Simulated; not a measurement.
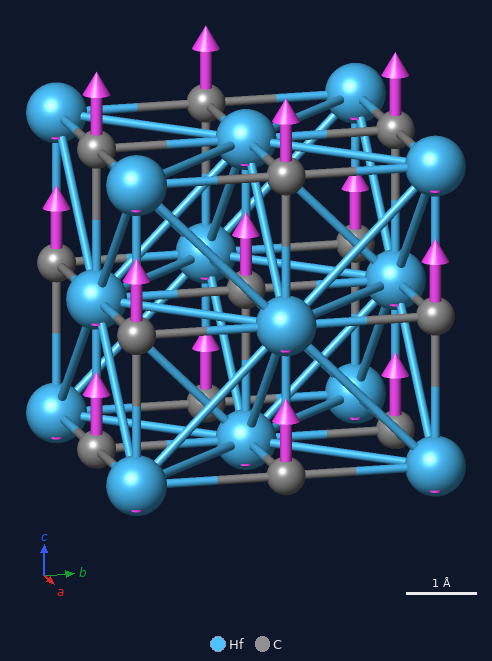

One vibrational mode of a crystal of HfC (a generated structure) at a fixed volume at the zone centre. The pink arrows give the relative displacements of the atoms. A ball-and-stick model of the conventional cell (4 times the calculation's cell), seen slightly off an axis. Lengths and directions refer to the drawn axes.

Method: DFT LDA, scalar-relativistic, plane waves, PAW. Settings: plane-wave cutoff 420 eV; k-point mesh 16 × 16 × 16; occupations fermi dirac; smearing width 0.15 eV; no spin polarisation.

The frequencies depend somewhat on the k-mesh and the smearing.

### What mode is this, and where does it lie in the spectrum?

This is the T₁u mode (triply degenerate; one member of the set is drawn) at 526 cm⁻¹, the only optical level, infrared-active by symmetry. The C sublattice moves against the Hf sublattice, along c; it stretches short C–Hf bonds (2.24 Å); the kinetic energy is shared as C 94 %, Hf 6 %. In this calculation the crystal has no gap, so free carriers would screen its infrared response.

Time and hardware: the LDA phonon run behind this needed 93 s of wall time on one thread of Arm Neoverse N1, with a peak memory of 0.78 GiB. Launch command: `dft run input.yaml --threads 1 --pin off --max-ram 1228MiB --backend cpu --events-out ev --progress --plain --runs-dir out`. The host was shared, and the program was a development build.
